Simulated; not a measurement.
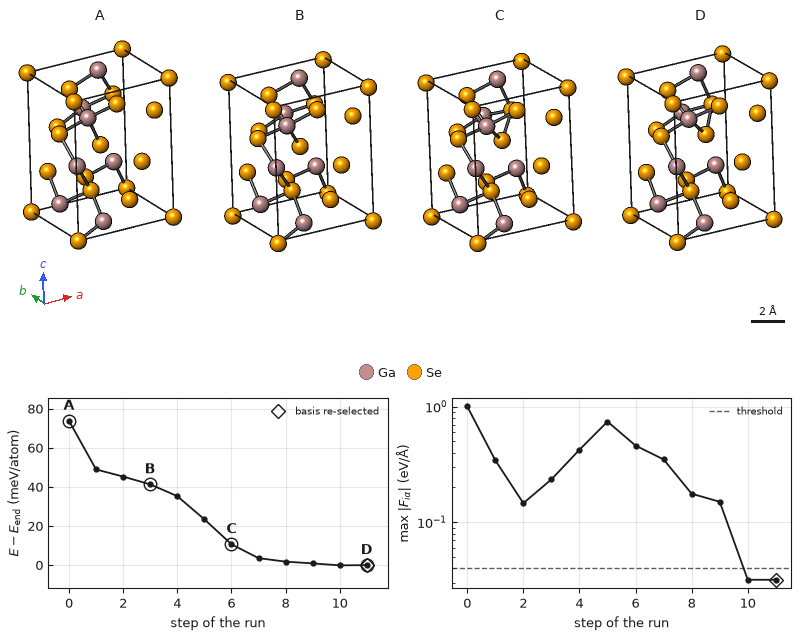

Frames of a relaxation of a crystal of Ga₇Se₁₂ (a generated structure, set up in P1) (coarse preliminary run), marked on the history of the run. A ball-and-stick model of the cell of the calculation (origin shifted), seen slightly off an axis.

Case: 1 of 8 Ga atoms taken out at random.

These are results of DFT PBEsol, scalar-relativistic, plane waves, PAW, not measurements. Settings: plane-wave cutoff 420 eV; k-point mesh 2 × 2 × 2; occupations gaussian; smearing width 0.1 eV; mesh shifted by (0.5, 0.5, 0.5); no spin polarisation; cell and atoms relaxed; force threshold 0.04 eV/Å; at most 50 steps.

Question: What happens along the run?

Answer: The largest move relative to the cell is that of a Se atom, 0.98 Å roughly along [1 1 1]. By element the largest moves are Se 0.98 Å, Ga 0.14 Å. Cell: a 6.648 → 6.673 Å (+0.4 %), b 8.649 → 8.347 Å (−3.5 %), c 8.649 → 8.624 Å (−0.3 %), α 84.7° → 85.6°, β 82.2° → 82.9°, γ 82.2° → 83.9°. Volume −2.8 %. Among the contacts that change: Se–Se 4.152 → 2.400 Å, Ga–Se 2.477 → 2.372 Å, Ga–Se 2.341 → 2.442 Å, Ga–Se 2.447 → 2.377 Å. New near contacts form: Se–Se (4.15 → 2.40 Å). Among the angles between lasting bonds that change: Se–Ga–Se 108.4° → 125.1°, Se–Ga–Se 112.5° → 100.0°, Se–Ga–Se 113.6° → 102.5°. The space group stays P1 (No. 1). After 10 accepted moves (11 points after the start) the energy has fallen by 73.8 meV per atom. The largest force component goes from 1 to 0.032 eV/Å. The pressure goes from −1.01 to −0.03 GPa. The SCF was repeated once at an unchanged geometry on a basis and grid sized afresh for the cell, which shifted the energy by 0.1 meV per atom at most. The run took 4.1 min on 4 threads of AMD EPYC 7R43 64-Core Processor (Zen 3) (shared host), peak memory 1.9 GiB. Energy changes below include the shifts from bases selected anew. From step 0 to 3: a Se atom moves most (0.37 Å), volume −6.4 %, energy −32.5 meV per atom. From step 3 to 6: a Se atom moves most (0.56 Å), volume +1.1 %, energy −30.6 meV per atom. From step 6 to 11: a Se atom moves most (0.25 Å), volume +2.7 %, energy −10.7 meV per atom.

```json
{"step": "0", "E − E(0), meV/atom": "0.00", "largest force component, eV/Å": "1.0041", "pressure, GPa": "-1.01", "volume, Å³/atom": "25.612", "note": ""}
{"step": "1", "E − E(0), meV/atom": "-24.85", "largest force component, eV/Å": "0.3441", "pressure, GPa": "0.49", "volume, Å³/atom": "23.560", "note": ""}
{"step": "2", "E − E(0), meV/atom": "-28.50", "largest force component, eV/Å": "0.1463", "pressure, GPa": "-0.01", "volume, Å³/atom": "23.925", "note": ""}
{"step": "3", "E − E(0), meV/atom": "-32.50", "largest force component, eV/Å": "0.2349", "pressure, GPa": "0.04", "volume, Å³/atom": "23.966", "note": ""}
{"step": "4", "E − E(0), meV/atom": "-38.51", "largest force component, eV/Å": "0.4237", "pressure, GPa": "-0.01", "volume, Å³/atom": "24.058", "note": ""}
{"step": "5", "E − E(0), meV/atom": "-50.37", "largest force component, eV/Å": "0.7421", "pressure, GPa": "0.07", "volume, Å³/atom": "24.138", "note": ""}
{"step": "6", "E − E(0), meV/atom": "-63.12", "largest force component, eV/Å": "0.4605", "pressure, GPa": "0.49", "volume, Å³/atom": "24.241", "note": ""}
{"step": "7", "E − E(0), meV/atom": "-70.23", "largest force component, eV/Å": "0.3495", "pressure, GPa": "0.17", "volume, Å³/atom": "24.768", "note": ""}
{"step": "8", "E − E(0), meV/atom": "-72.02", "largest force component, eV/Å": "0.1766", "pressure, GPa": "0.14", "volume, Å³/atom": "24.780", "note": ""}
{"step": "9", "E − E(0), meV/atom": "-72.92", "largest force component, eV/Å": "0.1506", "pressure, GPa": "0.01", "volume, Å³/atom": "24.797", "note": ""}
{"step": "10", "E − E(0), meV/atom": "-73.92", "largest force component, eV/Å": "0.0319", "pressure, GPa": "-0.03", "volume, Å³/atom": "24.897", "note": ""}
{"step": "11", "E − E(0), meV/atom": "-73.82", "largest force component, eV/Å": "0.0318", "pressure, GPa": "-0.03", "volume, Å³/atom": "24.897", "note": "same geometry, new basis"}
```

Limits of the set-up: the k-point mesh may be coarse for a cell with partly filled bands.
